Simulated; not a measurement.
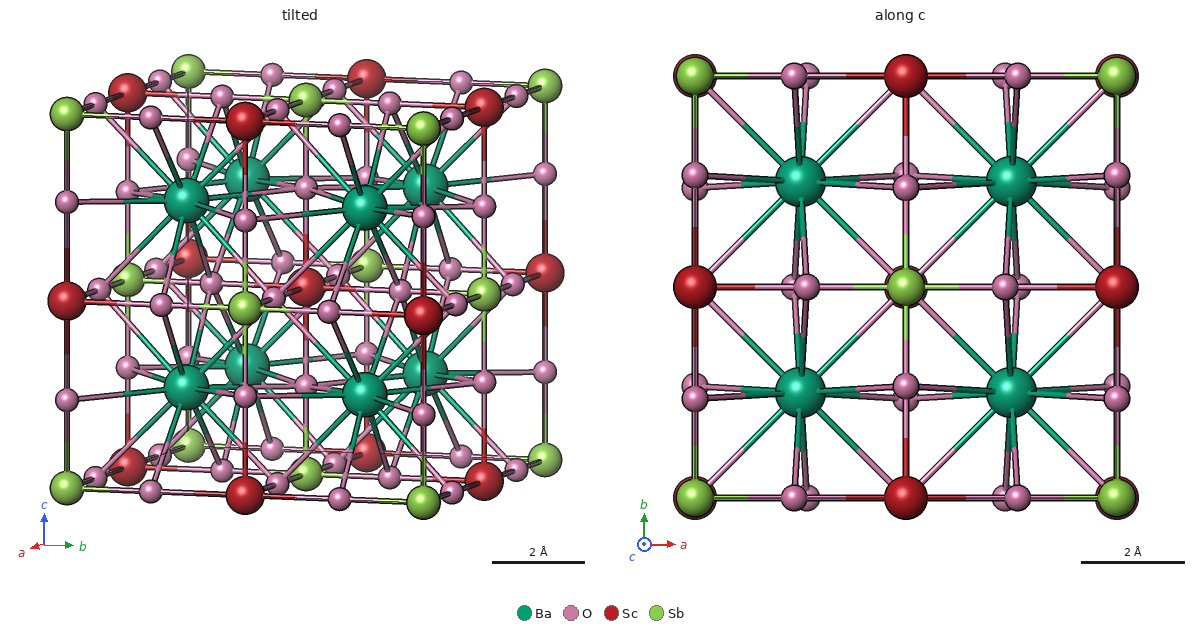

Crystal structure, ball-and-stick style, seen slightly off an axis and along the c axis. Thin lines show the conventional unit cell, with boundary atoms drawn in all their periodic places. Cell: a = 8.26 Å, b = 8.26 Å, c = 8.26 Å, α = 90.00°, β = 90.00°, γ = 90.00°.

The geometry is that of a generated cell, made by putting these elements into a known structure type (the compound may or may not exist in this form), without relaxation. It went into a calculation with the program.

Q: What can be read from this drawing?

A: It has the composition Ba$_{2}$ScSbO$_{6}$. It is face-centred cubic, space group Fm-3m (No. 225). Type of structure: double perovskite (elpasolite, K₂NaAlF₆ type). It has 40 atoms to the cell (8 Ba, 4 Sc, 4 Sb, 24 O). Ba is coordinated by twelve O in a cuboctahedral arrangement at about 2.9 Å. The coordination shell of O holds four Ba, one Sc and one Sb in a distorted octahedral arrangement (about 2.9 Å to Ba, 2.2 Å to Sc, 1.9 Å to Sb). Sc sits among six O in an octahedral arrangement at about 2.2 Å. Around each Sb lie six O in an octahedral arrangement at about 1.9 Å. The bonds build a three-dimensional framework.

Theory: DFT, PAW plane waves, PBEsol. Numerical settings: plane-wave cutoff 420 eV, k-points about 0.22 Å⁻¹ apart, Fermi-Dirac smearing of 0.1 eV, no spin polarisation.

Q: Predict the gap.

A: An insulator at this level, with a gap of 3.93 eV on the k-mesh.

Q: Predict the Bader charges.

A: Ba +1.53 e; Sc +2.03 e; Sb +2.98 e; O -1.34 e.

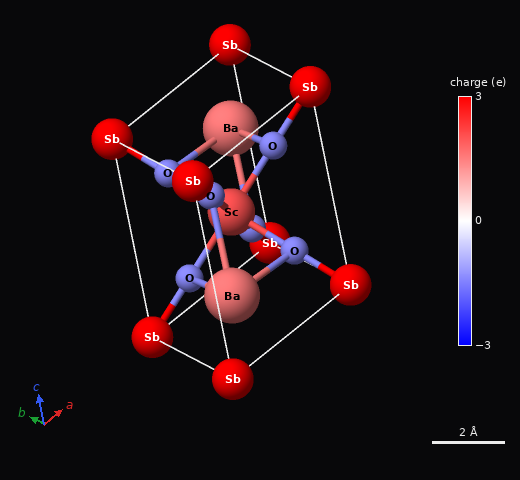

The atoms coloured by those charges. The run's cell of 10 atoms is drawn, so axes and origin can differ from the first picture.

Q: Is the structure in equilibrium?

A: No. The largest force is 2.34 eV/Å, on O. The pressure is -0.6 GPa, so the cell would contract.

The run behind this (10 atoms in its input) took 83 s of wall time on one thread (processor not recorded). The program was a development build.
